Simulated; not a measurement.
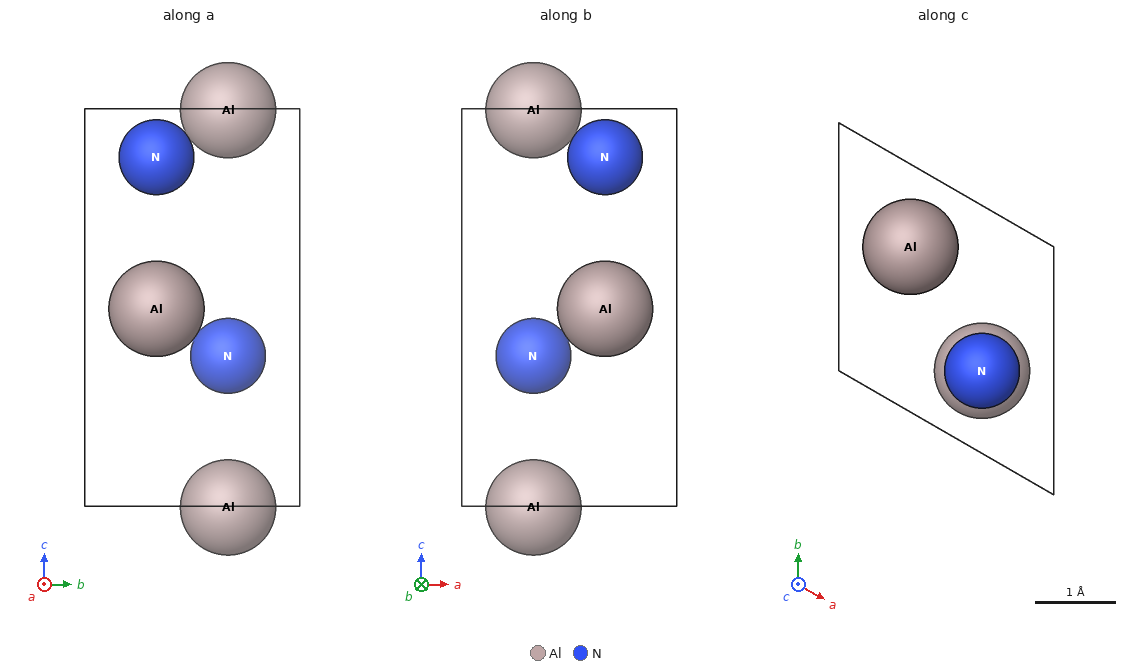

The image is a spheres-only drawing of a crystal, viewed along the a axis, along the b axis and along the c axis. The parallelepiped is the conventional unit cell.

Lattice parameters: a = 3.107 Å, b = 3.107 Å, c = 4.979 Å, α = 90.00°, β = 90.00°, γ = 120.00°.

**From the views, write a table of Wyckoff sites, with free fractional coordinates to two decimals.**

Space group P6_3mc (No. 186).
```json
{"atom": "Al", "site": "2b", "x": "0.3333", "y": "0.6667", "z": "0.00"}
{"atom": "N", "site": "2b", "x": "0.3333", "y": "0.6667", "z": "0.38"}
```

Origin of the cell: a structure type filled with these elements by a generator (whether the compound takes this form wasn't checked). Earlier steps of the study may have refined or changed the cell and positions. The program was used for an electronic-structure calculation on it.

Cost: the r2SCAN single point behind this (4 atoms in its input) took 9.8 s on 2 threads of Arm Neoverse N1, with a peak memory of 0.44 GiB. The host was shared, and the program was a development build.
